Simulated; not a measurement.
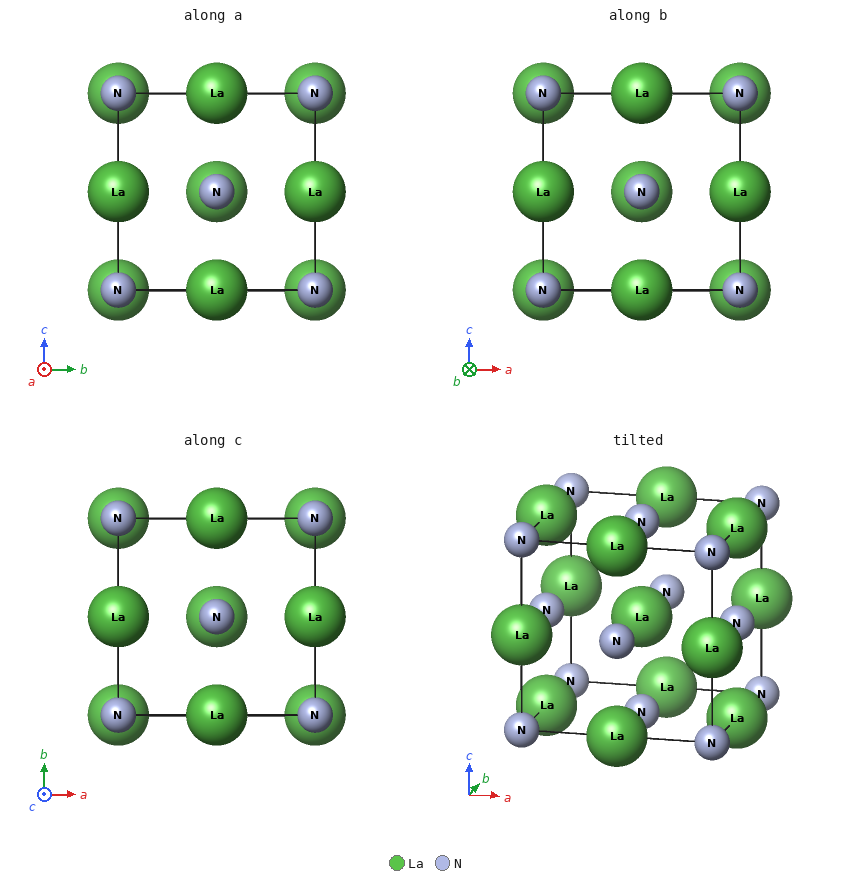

A spheres-only rendering, viewed along the a axis, along the b axis, along the c axis and slightly off an axis. The conventional unit cell is outlined; an atom on or near a face, edge or corner is repeated at each equivalent position.

Lattice parameters: a = 5.3024 Å, b = 5.3024 Å, c = 5.3024 Å, α = 90.000°, β = 90.000°, γ = 90.000°.

Q: Give the atomic positions as a CIF in P1 with every atom of the cell.

A:
```cif
data_structure
_symmetry_space_group_name_H-M 'P 1'
_symmetry_Int_Tables_number 1
_cell_length_a 5.3024
_cell_length_b 5.3024
_cell_length_c 5.3024
_cell_angle_alpha 90.000
_cell_angle_beta 90.000
_cell_angle_gamma 90.000
_cell_volume 149.08
loop_
_atom_site_label
_atom_site_type_symbol
_atom_site_fract_x
_atom_site_fract_y
_atom_site_fract_z
_atom_site_occupancy
La1 La 0.5000 0.0000 0.0000 1
N1 N 0.0000 0.0000 0.0000 1
La2 La 0.5000 0.5000 0.5000 1
N2 N 0.0000 0.5000 0.5000 1
La3 La 0.0000 0.0000 0.5000 1
N3 N 0.5000 0.0000 0.5000 1
La4 La 0.0000 0.5000 0.0000 1
N4 N 0.5000 0.5000 0.0000 1
```

Shown is a generated cell, made by putting these elements into a known structure type (the compound may or may not exist in this form), as it stood before any relaxation. A calculation with the program used it as input.

Cost: the run behind this (2 atoms in its input) took 7.7 s of wall time on one thread (processor not recorded). The program was a development build.
